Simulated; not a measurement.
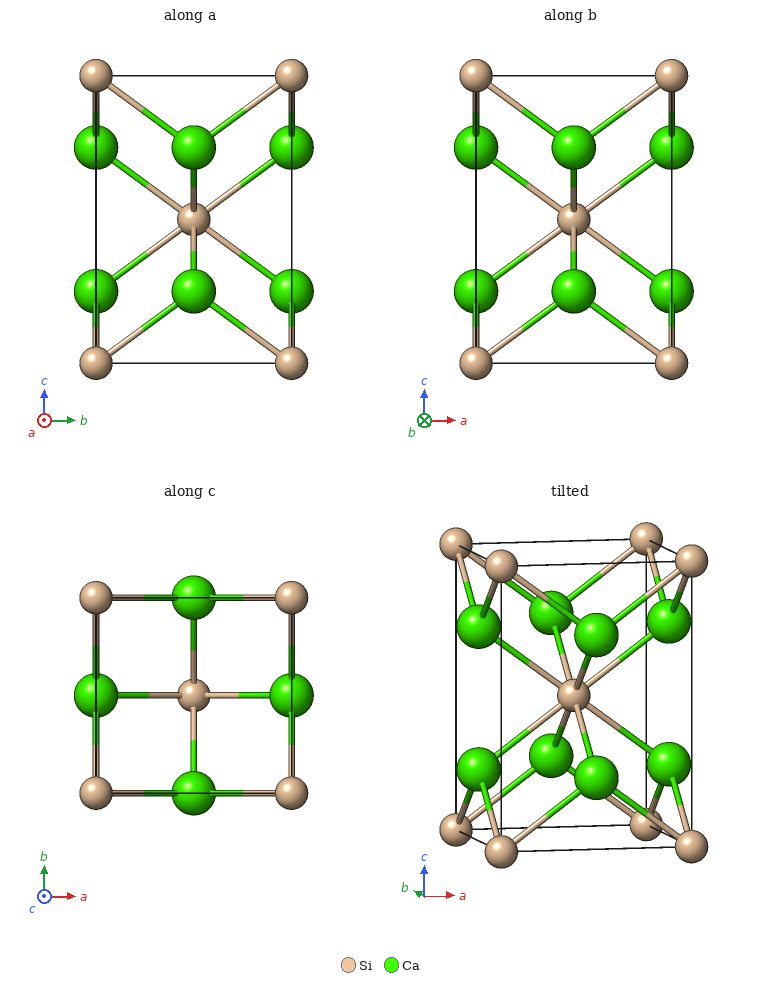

A ball-and-stick rendering, viewed along the a axis, along the b axis, along the c axis and slightly off an axis. The frame is the conventional unit cell; atoms at its boundary are shown with their periodic copies.

Lattice parameters: a = 5.0625 Å, b = 5.0625 Å, c = 7.4458 Å, α = 90.000°, β = 90.000°, γ = 90.000°.

Q: Convert the drawing into a CIF with its space group and independent sites.

A:
```cif
data_structure
_symmetry_space_group_name_H-M 'I 4/m m m'
_symmetry_Int_Tables_number 139
_cell_length_a 5.0625
_cell_length_b 5.0625
_cell_length_c 7.4458
_cell_angle_alpha 90.000
_cell_angle_beta 90.000
_cell_angle_gamma 90.000
_cell_volume 190.83
loop_
_atom_site_label
_atom_site_type_symbol
_atom_site_symmetry_multiplicity
_atom_site_Wyckoff_symbol
_atom_site_fract_x
_atom_site_fract_y
_atom_site_fract_z
_atom_site_occupancy
Si1 Si 2 a 0.0000 0.0000 0.0000 1
Ca1 Ca 4 d 0.0000 0.5000 0.2500 1
```

Source of the structure: a structure type filled with these elements by a generator (whether the compound takes this form wasn't checked). The cell was then strained or its atoms displaced on purpose. It went into a calculation with the program.

The HSE06 single point behind this (3 atoms in its input) took 3.8 min of wall time on 2 threads (processor not recorded). Command: `dft run input.yaml --threads 2 --pin off --max-ram 2211MiB --backend cpu --events-out ev --progress --plain --runs-dir out`. The program was a development build.
